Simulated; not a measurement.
System: As, space group Fd-3m (No. 227).

Structure:
```
As
1.0
     0.00000    3.03389    3.03389
     3.03389    0.00000    3.03389
     3.03389    3.03389    0.00000
As
2
Direct
  0.12500 0.12500 0.12500
  0.87500 0.87500 0.87500
```

How it was computed, with an electronic-structure code: plane-wave DFT, scalar-relativistic PAW made under PBE with cores redone for the functional, no dispersion; the given relaxed cell is scaled uniformly, energy at zero smearing counts from the unscaled cell, pressure at the given Fermi-Dirac smearing is positive in compression. Level: r2SCAN, no spin polarisation.

wave cutoff 500 eV; smearing width 0.1 eV; k mesh 10×10×10.

V(given) is 27.93 Å³/atom.

Predict the energy change per atom and pressure against V/V(given). The V/V(given) takes the values 0.88, 0.92, 0.96, 1.00, 1.04, 1.08, 1.12.

A third-order Birch–Murnaghan fit gives V0 = 27.86 Å³/atom, B0 = 49.7 GPa and B′ = 3.4. The energy change per atom is 72.28 meV at V/V(given) 0.88 and 54.62 meV at 1.12; the lowest computed point is at V/V(given) 1.00 (0.00 meV). The pressure falls from 7.70 GPa at V/V(given) 0.88 to −4.71 GPa at 1.12, and changes sign near 1.00.

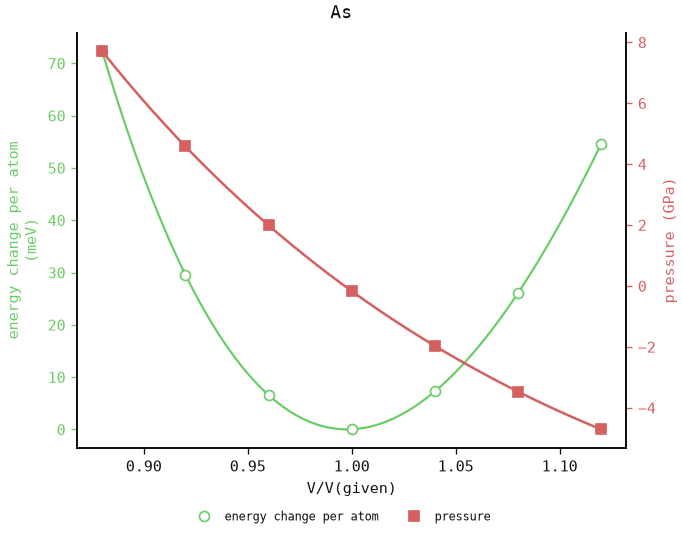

Timing: 7 timed runs behind this (r2SCAN equation of state; inputs of 2 atoms) took 9.5 to 15 s of wall time each (median 13 s), on one thread of Intel Xeon Platinum 8259CL (Skylake/Cascade Lake). Launch command: `dft run input.yaml --threads 1 --pin off --max-ram 3584MiB --backend cpu --events-out ev --progress --plain --runs-dir out`. The hosts were shared, and the program was a development build.
